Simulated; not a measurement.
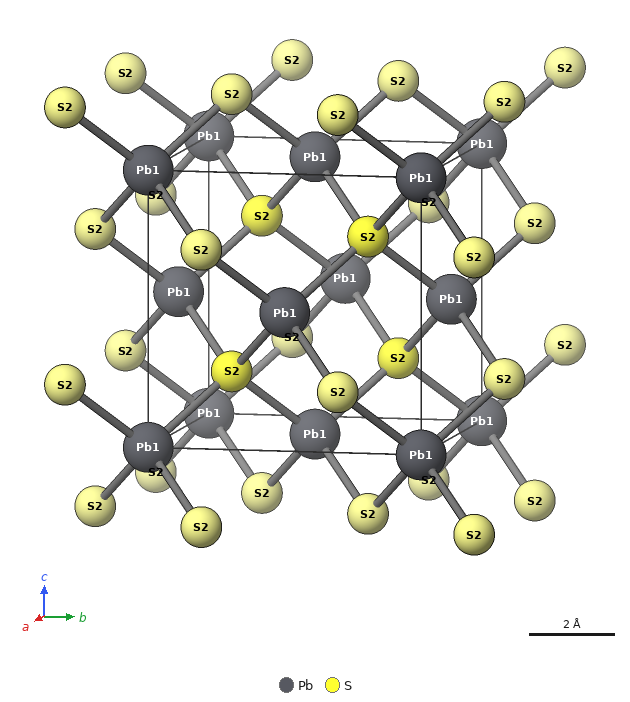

**Figure 1.** The structure as given in the input (ball-and-stick view of the cell 4 times as large as that of the calculation, set on its symmetry axes, seen slightly off an axis; neighbours outside the cell are drawn fainter; atoms are numbered from 1 in the order of the input).

# Run report: PbS, single-point calculation

- system: PbS (F-43m, 2 atoms in the cell)
- method: DFT, r2SCAN, plane waves, PAW, no spin polarisation

The structure was built on a prototype by a generator. The geometry comes from this level: r2SCAN. Figures and captions count atoms from 1; the log counts them from 0 in places.

### The program's output
```
scf.n_extra_bands = 4 over 10 filled bands (N_el = 20.0): the run solves 14 bands
Engine: dft, x86_64-unknown-linux-gnu
Pseudopotentials: kind: paw
Pseudopotential: Pb, paw, valence charge 14, recommended cutoff 500 eV (meta_gga), Pb.paw
Pseudopotential: S, paw, valence charge 6, recommended cutoff 500 eV (meta_gga), S.paw
Functional definition: r2SCAN
  parameter k0 = 0.174
  parameter k1 = 0.065
  parameter a1 = 4.9479
  exchange = r2scan_x(k0 = k0, k1 = k1, a1 = a1)
  correlation = r2scan_c
Crystal: 2 atoms, lattice volume = 71.938 Å³
Basis set: ecut = 500 eV, 1837 PW (Γ), exchange–correlation on 144×144×144 points (64 copies of the dense FFT grid, shifted against one another)
Bands: 14, of which v1, the nominal top of the filled ones, is band 10 counted from 1 (9 counted from 0)
Symmetry: 24 space group operations
Space group: F-43m (ITA 216), of the structure as read, at distance tolerance 4.2e-5 Å
k-points: 8 of 64 (time reversal used)
Non-local potential: Pb, projectors of the file, l = 0: 2, l = 1: 2, l = 2: 2, l = 3: 2
Non-local potential: S, projectors of the file, l = 0: 2, l = 1: 2, l = 2: 2
PAW form: soft (Blöchl's): semilocal exchange-correlation on the pseudo side does not see the compensation charge
PAW frozen core: Pb, regenerated for the run's functional (the file was generated under x = pbe(κ = 0.804, μ = 0.2195149727645171), c = pbe(β = 0.06672455060314922))
PAW frozen core: S, regenerated for the run's functional (the file was generated under x = pbe(κ = 0.804, μ = 0.2195149727645171), c = pbe(β = 0.06672455060314922))
PAW one-centre angular grid: Pb, 590 points (default); XC on 160 Gauss nodes
PAW one-centre angular grid: S, 302 points (default); XC on 160 Gauss nodes
Initial density: superposition of atomic densities (neutral atoms: chi_scale 0, normalization atom), corrected by the library's trained network
Initial wavefunctions: pseudopotential atomic-orbital guess
Functional: x = r2scan, c = r2scan; τ floored in thin density (d = 2e-4 eV/Å³)
SCF iter   1: F=—  HF=-12827.507055 eV  |F-HF|=—  |Δ(HF+E_count)|=         —  Δρ=5.37e-3  dr2=1.86e-2  dr2_τ=3.62e-3  ethr=1.77e-3  ⟨swp⟩=4.9  Hψ=568  notcnv=0  defer=11
preconditioner: auto → none  [insulator: Δε(μ)=1.000 eV  Ē_g=15.661 eV  n_scr=14 (ndim 8)  ℏωp=19.6 eV  f_vac=0.122  ε∞_Penn≈2.6]
SCF iter   2: F=—  HF=-12827.508834 eV  |F-HF|=—  |Δ(HF+E_count)|=   1.78e-3  Δρ=1.90e-3  dr2=1.74e-3  dr2_τ=1.71e-4  ethr=9.31e-5  ⟨swp⟩=2.1  Hψ=278  notcnv=0  defer=12
SCF iter   3: F=—  HF=-12827.508921 eV  |F-HF|=—  |Δ(HF+E_count)|=   8.69e-5  Δρ=6.61e-4  dr2=3.54e-4  dr2_τ=2.01e-5  ethr=8.71e-6  ⟨swp⟩=3.0  Hψ=172  notcnv=0  defer=12
SCF iter   4: F=—  HF=-12827.508932 eV  |F-HF|=—  |Δ(HF+E_count)|=   1.18e-5  Δρ=2.40e-4  dr2=7.19e-5  dr2_τ=4.93e-6  ethr=1.77e-6  ⟨swp⟩=2.0  Hψ=165  notcnv=0  defer=12
SCF iter   5: F=—  HF=-12827.508913 eV  |F-HF|=—  |Δ(HF+E_count)|=   1.89e-5  Δρ=5.13e-5  dr2=8.34e-7  dr2_τ=2.96e-8  ethr=3.59e-7  ⟨swp⟩=2.6  Hψ=170  notcnv=0  defer=6
SCF iter   6: F=—  HF=-12827.508914 eV  |F-HF|=—  |Δ(HF+E_count)|=   7.93e-7  Δρ=1.03e-5  dr2=1.67e-7  dr2_τ=6.72e-9  ethr=5.00e-10  ⟨swp⟩=12.4  Hψ=1010  notcnv=0
SCF iter   7: F=-12827.508914 eV  HF=-12827.508914 eV  |F-HF|=4.15e-10  |Δ(HF+E_count)|=   3.01e-8  Δρ=9.11e-7  dr2=3.48e-10  dr2_τ=2.98e-11  ethr=5.00e-10  ⟨swp⟩=8.8  Hψ=656  notcnv=0
SCF 1 converged in 7 iterations: F = -12827.508914 eV  dr2 = 3.48e-10
  greatest PAW one-centre occupation: 0.979 electrons in one spin orbital (limit 2), on the Pb atom at site 0 (counted from 0), in its partial waves of l = 2
SCF converged after 7 iterations
Free energy (F): -12827.508914 eV
Harris-Foulkes:  -12827.508914 eV  (|F-HF|=4.15e-10)
Internal energy: -12827.508914 eV  (E = F + TS)
E sigma→0 (E₀):  -12827.508914 eV
Fermi energy:    4.604086 eV
--- Per-component energies (eV) ---
  E_band       = -134.038430
  E_kinetic    = 391.775786
  E_local      = -1567.033010  (includes V_loc(G=0)·N_el)
  E_nonlocal   = 378.920340
  E_hartree    = 614.835053
  E_xc         = -299.824460
  E_vxc        = -239.457191  (∫ρ·V_xc dr)
  E_paw        = -11040.097795  (= ΣΔE_a)
  E_vpaw       = -343.229405  (= ΣTr[D̂ρ^β])
  E_aug_tail   = 0.000020  (compensation charges beyond the density's cutoff)
  E_vtau       = 15.314872  (kinetic-family band-sum trace: ∫τ·v_τ [+ j·A + Jᵃ·Aᵃ] dr)
  E_ewald      = -1306.940586
  E_core_change = 0.855736  (= ΣΔE_core)
  E_smearing   = -0.000000  (= −TS)
  E_closure    = 0.000000  (closes the sum)
  Σ components = -12827.508914   (vs F -12827.508914, Δ=0.00e0)
--- Forces (eV/Å), atoms counted from 1 ---
  atom   1  Pb    -0.00000000    -0.00000000    -0.00000000
  atom   2  S      0.00000000    -0.00000000    -0.00000000
  max |Σ_I F_I| component: 3.15e-16 eV/Å
--- Stress (GPa, compression-positive) ---
       -0.061110      -0.000000      -0.000000
       -0.000000      -0.061110       0.000000
       -0.000000       0.000000      -0.061110
  P = ⅓ Tr σ = -0.0611 GPa (-0.611 kbar)
--- Band table (eV; the first three rows and the last of 8) ---
  k-point 0: bands = ["-12.6841", "-12.6841", "-12.6841", "-12.6458", "-12.6458", "-8.6042", "-1.4049", "2.7512", "2.7512", "2.7512", "7.3395", "7.3395", "7.3395", "10.0219"]
  k-point 1: bands = ["-12.7017", "-12.6777", "-12.6777", "-12.6445", "-12.6445", "-8.2733", "-2.3806", "2.4726", "2.4726", "2.8411", "7.3211", "7.7950", "7.7950", "11.7406"]
  k-point 2: bands = ["-12.7190", "-12.6736", "-12.6736", "-12.6410", "-12.6410", "-7.8575", "-3.3066", "2.2379", "2.2379", "2.6540", "8.0614", "8.0614", "8.4373", "11.8364"]
  k-point 7: bands = ["-12.7332", "-12.6679", "-12.6571", "-12.6487", "-12.6408", "-7.5550", "-3.6962", "1.2630", "1.3144", "4.6041", "7.4993", "7.5142", "9.9270", "10.7645"]
```

### File rho_z.tsv
```
# z_ang	rho[e/angstrom^3]
# format = dft-planar-average/11
# lattice	0.000000000	3.300977497	3.300977497
# lattice	3.300977497	0.000000000	3.300977497
# lattice	3.300977497	3.300977497	0.000000000
# sites	2
# site	82	0.000000000	0.000000000	0.000000000
# site	16	1.650488749	1.650488749	1.650488749
0.000000	6.698712e-1
0.129675	6.724548e-1
0.259349	6.449374e-1
0.389024	5.966227e-1
0.518699	5.375063e-1
0.648373	4.752370e-1
0.778048	4.152857e-1
0.907723	3.619981e-1
1.037397	3.184664e-1
1.167072	2.855876e-1
1.296746	2.617258e-1
1.426421	2.434393e-1
1.556096	2.265882e-1
1.685770	2.075804e-1
1.815445	1.847456e-1
1.945120	1.588693e-1
2.074794	1.323461e-1
2.204469	1.077878e-1
2.334144	8.698538e-2
2.463818	7.060162e-2
2.593493	5.850255e-2
2.723168	5.027904e-2
2.852842	4.562747e-2
2.982517	4.450293e-2
3.112191	4.720592e-2
3.241866	5.448594e-2
3.371541	6.755835e-2
3.501215	8.834648e-2
3.630890	1.198456e-1
3.760565	1.654766e-1
3.890239	2.272642e-1
4.019914	3.042428e-1
4.149589	3.920602e-1
4.279263	4.833103e-1
4.408938	5.677946e-1
4.538613	6.334944e-1
```

### File v_z.tsv
```
# z_ang	v_es[eV]	v_tot[eV]
# format = dft-planar-average/11
# xc	r2scan
# density_cutoff_ev	2000
# datasets	Pb=:simpson_from_first_knot:soft:shift=0	S=:simpson_from_first_knot:soft:shift=0
# lattice	0.000000000	3.300977497	3.300977497
# lattice	3.300977497	0.000000000	3.300977497
# lattice	3.300977497	3.300977497	0.000000000
# sites	2
# site	82	0.000000000	0.000000000	0.000000000
# site	16	1.650488749	1.650488749	1.650488749
0.000000	-6.761928e-1	-1.189566e1
0.129675	-1.016451e0	-1.252361e1
0.259349	-1.460223e0	-1.313610e1
0.389024	-1.936166e0	-1.366035e1
0.518699	-2.268427e0	-1.393669e1
0.648373	-2.262970e0	-1.375225e1
0.778048	-1.820790e0	-1.307490e1
0.907723	-9.938782e-1	-1.201938e1
1.037397	3.968369e-2	-1.069434e1
1.167072	1.054405e0	-9.309595e0
1.296746	1.893629e0	-8.064051e0
1.426421	2.573855e0	-6.927599e0
1.556096	3.259264e0	-5.763053e0
1.685770	4.073872e0	-4.482262e0
1.815445	5.021882e0	-3.059249e0
1.945120	6.023524e0	-1.579627e0
2.074794	6.930123e0	-2.124911e-1
2.204469	7.616008e0	9.204994e-1
2.334144	8.045535e0	1.785446e0
2.463818	8.272135e0	2.413204e0
2.593493	8.352763e0	2.800325e0
2.723168	8.314124e0	2.938807e0
2.852842	8.172770e0	2.860734e0
2.982517	7.938319e0	2.603214e0
3.112191	7.615574e0	2.233057e0
3.241866	7.212561e0	1.775025e0
3.371541	6.660930e0	1.064058e0
3.501215	5.841469e0	-9.416634e-2
3.630890	4.756389e0	-1.686885e0
3.760565	3.552438e0	-3.513620e0
3.890239	2.416333e0	-5.329802e0
4.019914	1.472710e0	-6.991686e0
4.149589	7.600264e-1	-8.419327e0
4.279263	2.511725e-1	-9.569665e0
4.408938	-1.120579e-1	-1.048804e1
4.538613	-3.993381e-1	-1.124333e1
```

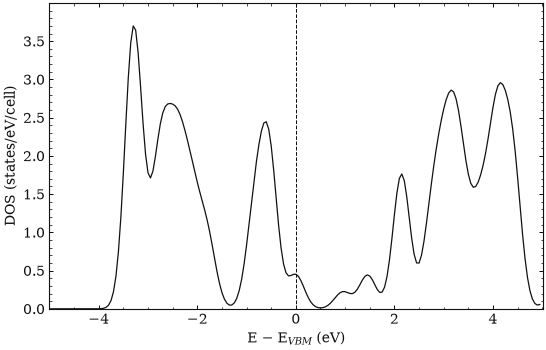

**Figure 2.** Density of states (the curve is built from the levels of the k mesh with Gaussians 0.4 eV wide, which also blur the band edges), with energies from the valence-band top. There is a gap of 0.95 eV on the k-point mesh. Small ripples come from the finite k-point mesh.

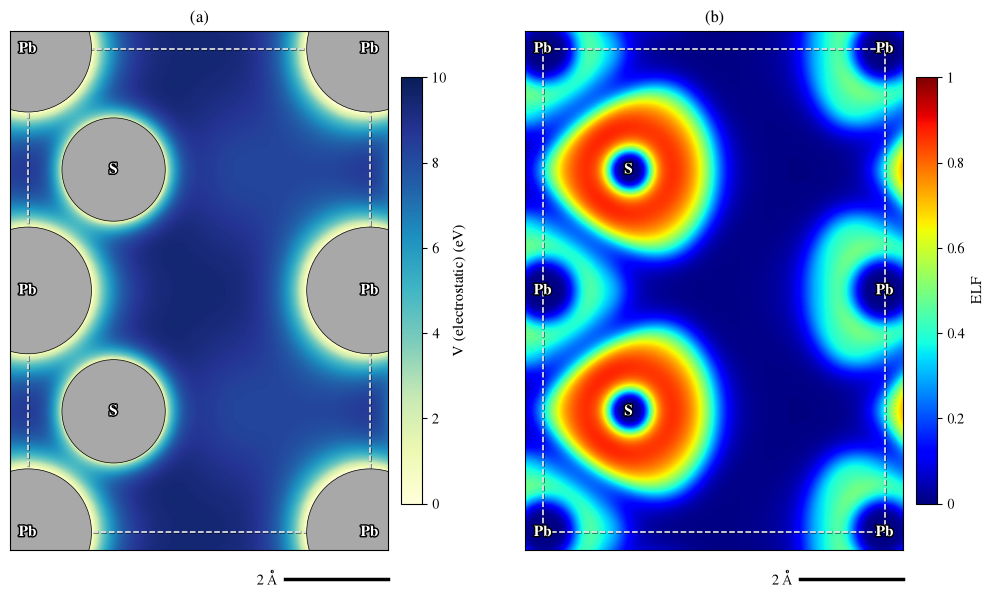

**Figure 3.** (a) electrostatic potential (local pseudopotential plus Hartree) felt by an electron; (b) ELF on the (101) plane of the conventional cell. Grey discs, where drawn, cover atomic cores. The plane passes through Pb and S nuclei. Pb–S (2.86 Å): the ELF peaks at about 0.85 in the valence shell of S, 0.8 Å from its nucleus, and drops to about 0.25 between the two atoms. Outside the cores the potential energy rises away from the atoms and is highest about 2.9 Å from the nearest atoms; outside the discs it spans about 9 eV, and its zero is arbitrary. The plotted fields are those of the smooth pseudo-waves, so they aren't physical inside the PAW spheres.

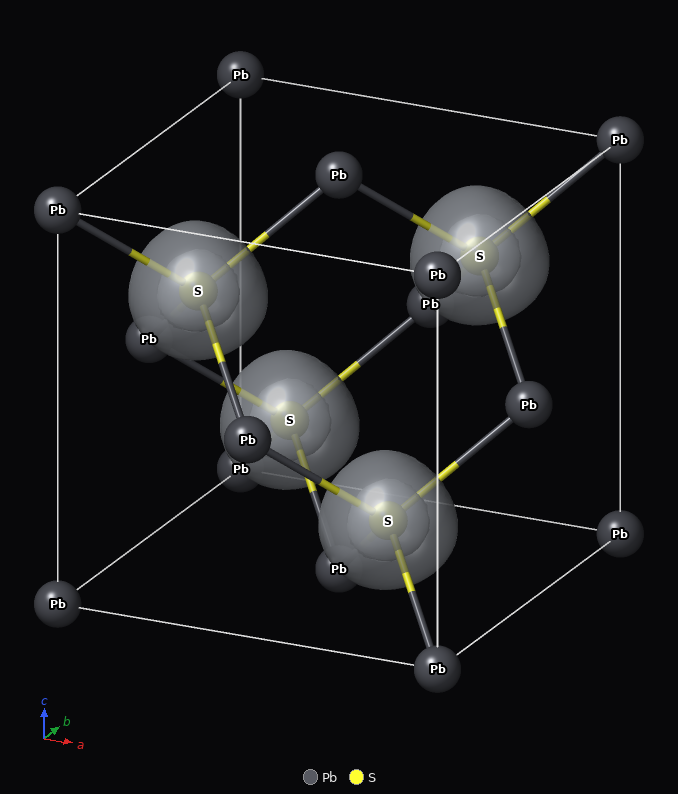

**Figure 4.** Isosurface of the electron localisation function at 0.8 (grey), seen at an oblique angle. Core shells and regions of very low density are left out. Sticks mark near contacts. The outline is the cell set on symmetry axes. Values along some short contacts: Pb–S (2.86 Å): the ELF peaks at about 0.85 in the valence shell of S, 0.8 Å from its nucleus, and drops to about 0.25 between the two atoms.

This output came from the following input.

### The input
```yaml
crystal:
  lattice:
    - [0.0, 3.3009774971, 3.3009774971]
    - [3.3009774971, 0.0, 3.3009774971]
    - [3.3009774971, 3.3009774971, 0.0]
  atoms:
    - { symbol: Pb, position: [0.0, 0.0, 0.0] }
    - { symbol: S, position: [0.25, 0.25, 0.25] }
kpoints:
  mp_grid: { grid: [4, 4, 4] }
hamiltonian:
  xc: r2scan
scf:
  occupations: { method: fixed }
  n_extra_bands: 4
output:
  forces: true
  stress: true
  eigenvalues: true
  write_density: true
  write_potential: true
  elf: true
  volumetric_format: npy
```

Run as:
```bash
dft run input.yaml --threads 4 --pin off --max-ram 3686MiB --backend cpu --events-out ev --progress --plain --runs-dir out
```

### Summary

- outcome: converged
- space group (tolerance 0.01 Å): F-43m (216)
- electrons treated: 20
- free energy: −12827.5089 eV
- Fermi energy: 4.604 eV
- gap on the k-point mesh: 0.95 eV
- pressure: −0.06 GPa
- largest force (length of the vector): under 0.001 eV/Å
- hardware: 4 threads of Intel Xeon @ 2.50GHz (Skylake/Cascade Lake), 189 GiB of memory available, shared host
- wall time: 8.2 s (CPU time 9.9 s)
- peak memory: 0.54 GiB

### Remarks

Spin–orbit coupling is left out, which matters for Pb.
